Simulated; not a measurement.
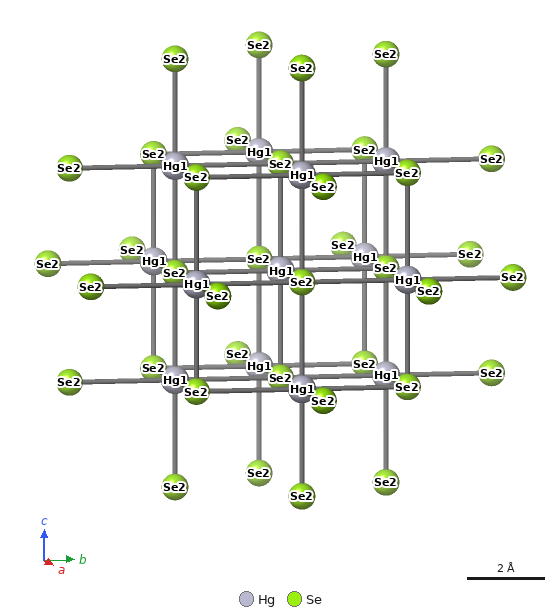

This is a crystal of HgSe (built on the rocksalt type). A ball-and-stick model of the conventional cell (4 times the calculation's cell), seen slightly off an axis. Lengths and directions refer to the drawn axes.

Method: DFT PBEsol, scalar-relativistic, plane waves, PAW. Set-up: plane-wave cutoff 420 eV; k-point mesh 10 × 10 × 10; occupations gaussian; smearing width 0.05 eV; no spin polarisation.

Change: The cell is strained by +1.0 % along [0 1 −1], −1.0 % along [0 1 1], none along the third axis (volume 0.0 %), the atoms keeping their fractional coordinates. No relaxation follows.

Predict the response.

Answer. The space group (tolerance 0.01 Å) goes from Fm-3m (No. 225) to Immm (No. 71). The energy changes by less than 1 meV per atom. Pressure: 0.1 GPa before, 0.1 GPa after. The principal stresses (compression positive) are 0.5 GPa along [0 1 1], −0.4 GPa along [0 1 −1], none along the third axis. All forces vanish by symmetry.

Wall time of the runs with 2 atoms in the input: PBEsol single point, 3.6 s; PBEsol elastic-constant run, 14 s. They ran on 4 threads (processor not recorded). This isn't a like-for-like benchmark. The program was a development build.
